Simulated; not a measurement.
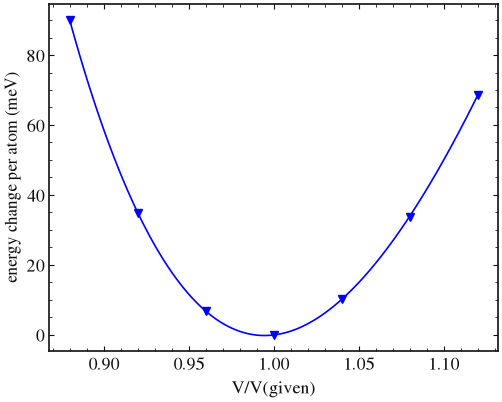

The picture above shows the energy change per atom against V/V(given).

How it was computed, with an electronic-structure code: plane-wave DFT, scalar-relativistic PAW made under PBE with cores redone for the functional, no dispersion; the given relaxed cell is scaled uniformly, energy at zero smearing counts from the unscaled cell, pressure at the given Fermi-Dirac smearing is positive in compression. Level: PBEsol, no spin polarisation.

### For which of these solids was it computed?
A. Sb, Im-3m (No. 229), 26.0 Å³/atom
B. Be, Im-3m (No. 229), 7.8 Å³/atom
C. Pd, P6_3/mmc (No. 194), 14.6 Å³/atom

A, Sb: energy change per atom from 0.00 meV to 90.07 meV, V0 25.84 Å³/atom, B0 67 GPa. The others give: Be, energy change per atom from 0.00 meV to 51.24 meV, V0 7.743 Å³/atom, B0 126 GPa; Pd, energy change per atom from 0 meV to 169 meV, V0 14.58 Å³/atom, B0 203 GPa.

Time and hardware: 21 timed runs behind this (PBEsol equation of state) took 0.5 to 4.4 s of wall time each (median 0.82 s), on 2 threads of various AMD EPYC and Intel Xeon processors. The hosts were shared, so the times are rough. The program was a development build.
